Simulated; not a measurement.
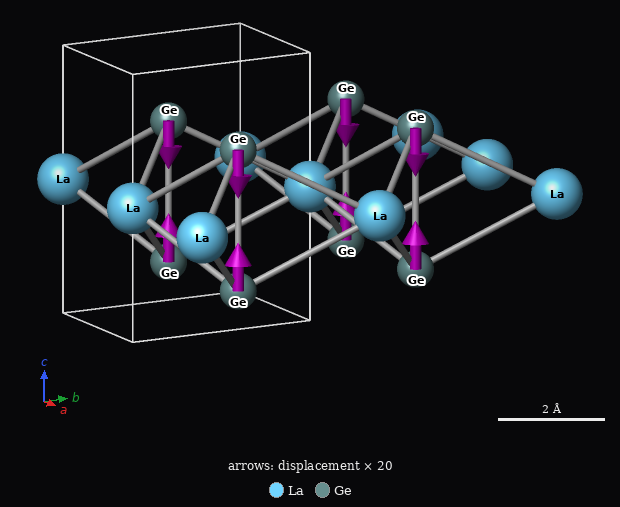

A relaxation of crystalline LaGe₂ (a generated structure, set up in P-6m2). The starting structure is drawn; purple arrows show the displacements (the part carried along by the change of the cell is left out), 20 times their true length.

A ball-and-stick model of the cell of the calculation, repeated 2 × 2 × 1 with one cell outlined, seen slightly off an axis.

Level of theory: DFT PBE, scalar-relativistic, plane waves, PAW.

Input file:
```yaml
crystal:
  lattice:
    - [4.8391662035, 0.0, 0.0]
    - [-2.4195831018, 4.1908408654, 0.0]
    - [0.0, 0.0, 5.1275531189]
  atoms:
    - { symbol: La, position: [0.0, 0.0, 0.5] }
    - { symbol: Ge, position: [0.6666666667, 0.3333333333, 0.7627901605] }
    - { symbol: Ge, position: [0.6666666667, 0.3333333333, 0.2372098395] }
basis:
  ecutwfc: 420
kpoints:
  mp_grid: { grid: [12, 12, 10] }
hamiltonian:
  xc: pbe
scf:
  occupations: { method: gaussian, width: 0.1 }
output:
  forces: true
  stress: true
  eigenvalues: true
relax:
  adjacent_minimum: "off"
  f_tol: 0.01
  max_steps: 80
  cell: { stress_tol: 0.05 }
```

Run as
```bash
dft run input.yaml --threads 1 --pin off --max-ram 2560MiB --backend cpu --events-out ev --progress --plain --runs-dir out
```

**Atoms of which element are displaced furthest, and by how much?**

Germanium: up to 0.047 Å, against 0.000 Å for lanthanum.

**What did the optimiser do to the structure, and how much energy did it gain?**

The largest moves relative to the cell, 0.047 Å, are those of Ge2 and Ge3. Ge3 goes along +c. La stays in place. Cell: a = b 4.839 → 4.979 Å (+2.9 %), c 5.128 → 4.944 Å (−3.6 %). Volume +2.1 %. Near-neighbour distances that change, for instance: Ge2–Ge3 2.695 → 2.506 Å, La1–Ge2 3.102 → 3.136 Å, Ge2–Ge3 (another image) 2.433 → 2.439 Å. Among the angles between lasting bonds that change: La1–Ge3–La1 102.5° → 105.1°, Ge2–La1–Ge2 102.5° → 105.1°, La1–Ge3–Ge2 115.7° → 113.5°. The space group stays P-6m2 (No. 187). The energy falls by 34.7 meV per cell of the calculation in 5 accepted moves (7 points after the start). The largest force component goes from 0.036 to 0.00037 eV/Å. Pressure: −0.23 GPa at the start and 0.00 GPa at the end. The line search rejected the trial step at point 2 of the run, counted from 0. At 1 point the geometry stayed and the basis and grid were re-selected for the new cell (energy shift of 0.3 meV per cell of the calculation at most each time). Cost: 5 min on 1 thread of Arm Neoverse V2, with other jobs on the host, peak memory 0.56 GiB.
